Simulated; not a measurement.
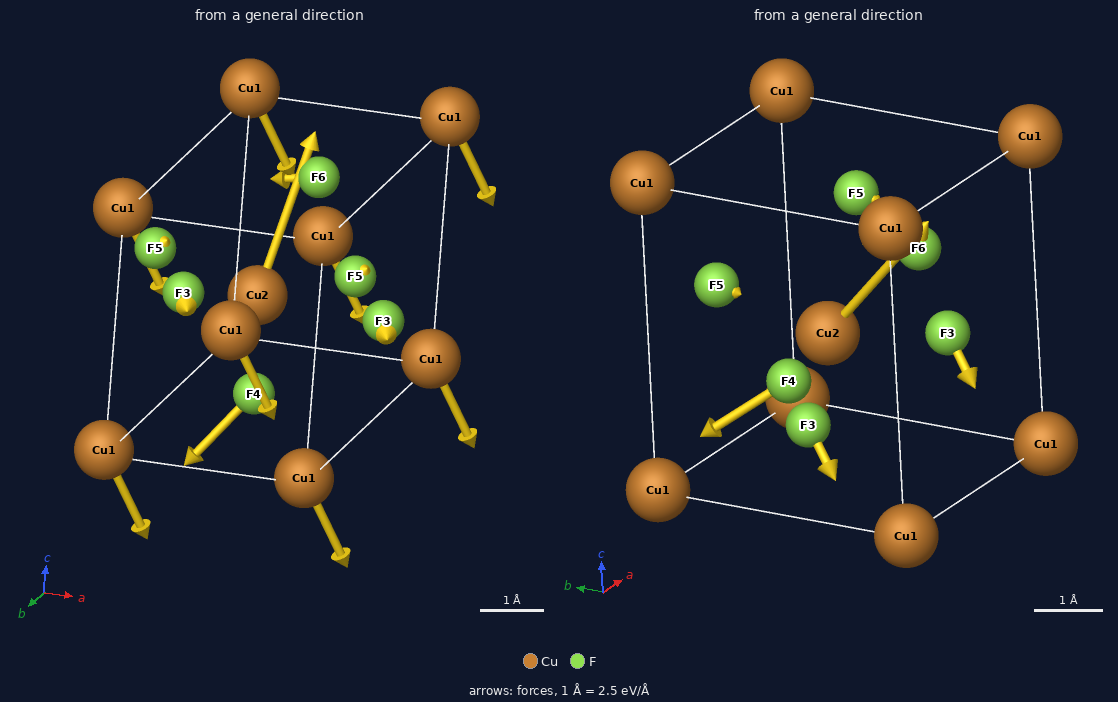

This spheres-only model is shown from two general directions. Thin lines show the simulation cell, with boundary atoms drawn in all their periodic places. The arrows are the computed forces on the atoms.

System: CuF₂. Method: DFT, PAW plane waves, r2SCAN; E_cut = 500 eV, k-point mesh 5×4×4, Fermi-Dirac smearing of 0.084 eV, collinear spins.

### Is the structure at rest?

No. The atoms still feel forces of up to about 5.9 eV/Å, far above a usual threshold of 0.01 to 0.03 eV/Å.

### Find the atom with the largest force.

Cu2, about 5.9 eV/Å.

The structure is a known structure type with the cell strained and the atoms shaken on purpose; no relaxation was done. It was run through an electronic-structure code as a DFT input.

Time and hardware: the run behind this (6 atoms in its input) took 2.9 min of wall time on one thread (processor not recorded). The program was a development build.
